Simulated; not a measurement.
# TaTe2: the cost of one run

Computed with an electronic-structure code (DFT PBE+D3(BJ), scalar-relativistic, plane waves, PAW, unless a step's input says otherwise).

4 further runs of the same task are left out: 4 set aside as unsound or not needed.

**1. The starting structure**

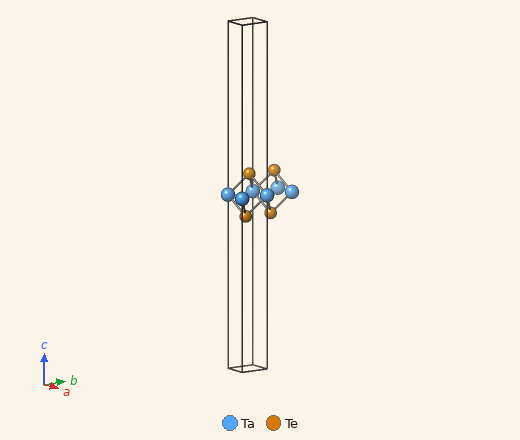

Start, viewed slightly off an axis; tantalum blue, tellurium orange. 1×2×1 cells are drawn. Atoms on the faces are drawn again on the opposite ones.

As a file:

```cif
data_structure
_symmetry_space_group_name_H-M 'P 1'
_symmetry_Int_Tables_number 1
_cell_length_a 3.6180
_cell_length_b 3.6180
_cell_length_c 32.0000
_cell_angle_alpha 90.000
_cell_angle_beta 90.000
_cell_angle_gamma 120.000
_cell_volume 362.75
loop_
_atom_site_label
_atom_site_type_symbol
_atom_site_fract_x
_atom_site_fract_y
_atom_site_fract_z
_atom_site_occupancy
Ta1 Ta 0.00000 0.00000 0.50000 1
Te1 Te 0.33333 0.66667 0.55797 1
Te2 Te 0.66667 0.33333 0.44203 1
```

This sheet was relaxed beforehand with the same method; its gap on the mesh is none (metal).

**3. Plan of the scan**

Atoms count from 1 in the order of the input.

The upper layer of a bilayer is slid over the lower one; relaxed at each slide: nothing; the origin of the map has Te6 above Te2; the distance between the facing planes is held at 3.88 Å.

The axes are (1) slide of the upper layer along the first cell vector, from Te6 above Te2: 6 values from 0.000 to 0.833, periodic; (2) slide of the upper layer along the second cell vector, from Te6 above Te2: 6 values from 0.000 to 0.833, periodic.

Nothing else is relaxed. Points are written as (first, second).

The two vectors of the plane (Å): (3.618, 0.000, 0.000); (-1.809, 3.133, 0.000).

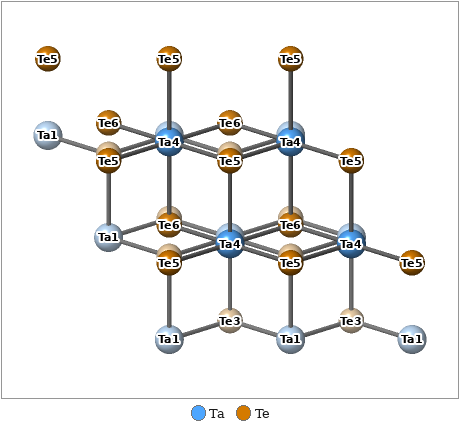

The geometry at (0/6, 0/6) of the map's two axes.

(The set-up runs are not shown.)

**4. Grid point (0/6, 0/6) of the map's two axes**

File input.yaml:

```yaml
crystal:
  lattice:
    - [3.6179804415, 0.0, 0.0]
    - [-1.8089902207, 3.1332629727, 0.0]
    - [0.0, 0.0, 24.9200226048]
  atoms:
    - { symbol: Ta, position: [0.0, 0.0, 0.2550160468] }
    - { symbol: Te, position: [0.3333333333, 0.6666666667, 0.3294544083] }
    - { symbol: Te, position: [0.6666666667, 0.3333333333, 0.1805776853] }
    - { symbol: Ta, position: [-0.3333333333, 0.3333333333, 0.5595908629] }
    - { symbol: Te, position: [0.0, 1.0, 0.6340292244] }
    - { symbol: Te, position: [0.3333333333, 0.6666666667, 0.4851525014] }
basis:
  ecutwfc: 420
kpoints:
  mp_grid: { grid: [9, 9, 1] }
hamiltonian:
  xc: pbe
  dispersion: d3bj
scf:
  occupations: { method: gaussian, width: 0.1 }
output:
  forces: true
  eigenvalues: true
efield:
  axis: 3
  dipole_correction: true
  ramp_width: 0.04
```

Command:

```bash
$ dft run input.yaml --threads 1 --pin off --max-ram 3072MiB --backend cpu --events-out ev --progress --plain --runs-dir out
```

What time and memory should one allow on 1 thread of Intel Xeon Platinum 8375C at 2.90GHz (Ice Lake), shared host?

About 13 s, with a peak of 0.54 GiB.
